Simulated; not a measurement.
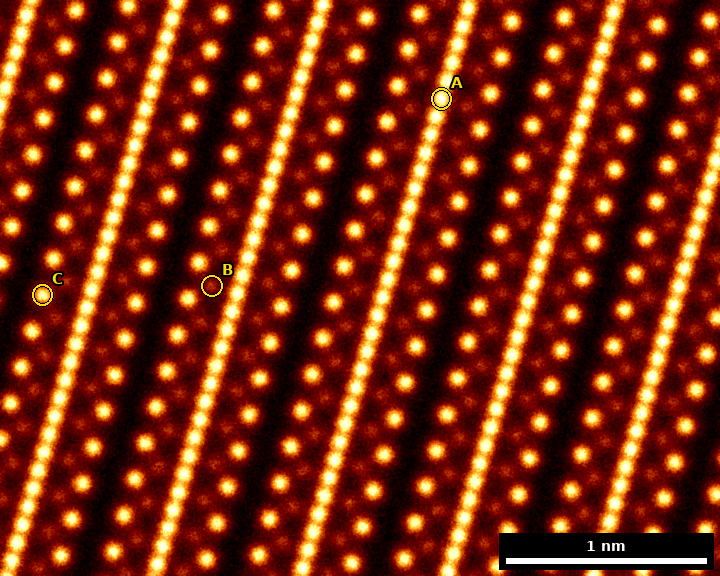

Integrated-DPC-like image of CeSiIr (P4/nmm, No. 129) along [210]. Simulated as the projected potential of neutral atoms (B = 0.5 Å²) blurred by a 0.50 Å probe, the thin-sample limit of integrated differential phase contrast. Shot noise was added. Model: the end point of a relaxation (final pressure about -7.1 GPa) with DFT, PAW plane waves, r2scan; the starting structure was generated, so it need not be a known form of this composition.

```yaml
crystal:
  lattice:
    - [4.22598, 0.00000, 0.00000]
    - [0.00000, 4.22598, 0.00000]
    - [0.00000, 0.00000, 7.05481]
  atoms:
    - { symbol: Ce, position: [0.50000, 0.00000, 0.67310] }
    - { symbol: Ce, position: [0.00000, 0.50000, 0.32690] }
    - { symbol: Si, position: [0.50000, 0.00000, 0.18968] }
    - { symbol: Si, position: [0.00000, 0.50000, 0.81032] }
    - { symbol: Ir, position: [0.00000, 0.00000, 0.00000] }
    - { symbol: Ir, position: [0.50000, 0.50000, 0.00000] }
```

> Which atoms make up the marked columns?

A: Ir (1 Ir per 9.45 Å along the beam; the brightest kind). B: Si (1 Si per 9.45 Å along the beam; about 30 % of the brightest peak). C: Ce (1 Ce per 9.45 Å along the beam; about 90 % of the brightest peak). Brightness is counted from the darkest point of the image.

Run time: the run behind this (6 atoms in its input) took 4 min of wall time on 2 threads of Arm Neoverse N1. The command was `dft run input.yaml --threads 2 --pin off --max-ram 3584MiB --backend cpu --events-out ev --progress --plain --runs-dir out`. The host was shared with other jobs. The program was a development build.
